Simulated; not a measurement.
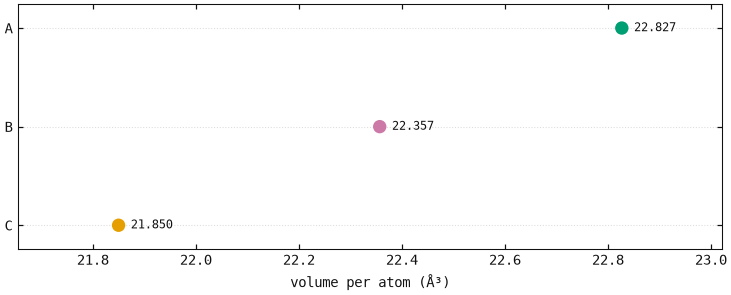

The picture above shows the volume per atom by functional for ZrS₂. The labels are replaced by letters. In alphabetical order the cases are: PBE-D3(BJ); PBE-D4; r2SCAN+rVV10.

Computed with an electronic-structure code: relaxed lattice of one prototype by several density functionals, zero stress, symmetry kept, spin-unpolarised plane waves.

prototype 1T (CdI2) bulk; atoms in cell 3; periodic directions 3.

Q: Which letter stands for which functional?

A: A: r2SCAN+rVV10 (22.8 Å³); B: PBE-D4 (22.4 Å³); C: PBE-D3(BJ) (21.9 Å³).

Run times: 3 timed runs behind this (inputs of 3 atoms) needed 4 to 22 s of wall time each, on 4 threads of Arm Neoverse V1. The hosts were shared, and the program was a development build.
